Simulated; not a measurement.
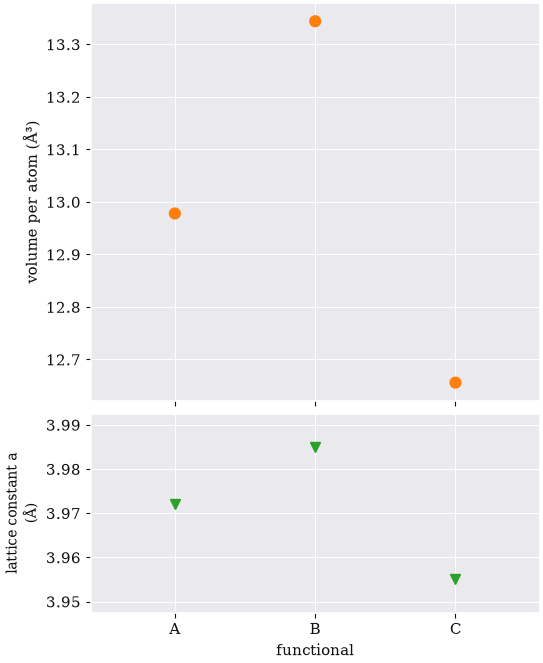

The picture above shows the volume per atom by functional, with the lattice constant a below, for BaTiO₃. The labels are replaced by letters. In alphabetical order the cases are: PBE; PBEsol; r2SCAN.

Method: relaxed lattice of one prototype by several density functionals, zero stress, symmetry kept, spin-unpolarised plane waves.

prototype tetragonal perovskite A host; atoms in cell 5; periodic directions 3.

> Which letter stands for which functional?

A: r2SCAN (13.0 Å³); B: PBE (13.3 Å³); C: PBEsol (12.7 Å³).

Run times: 3 timed runs behind this (inputs of 5 atoms) took 25 to 50 s of wall time each, on 2 threads of AMD EPYC 7R13 (Zen 3). The machines were shared, so the times are rough. The program was a development build.
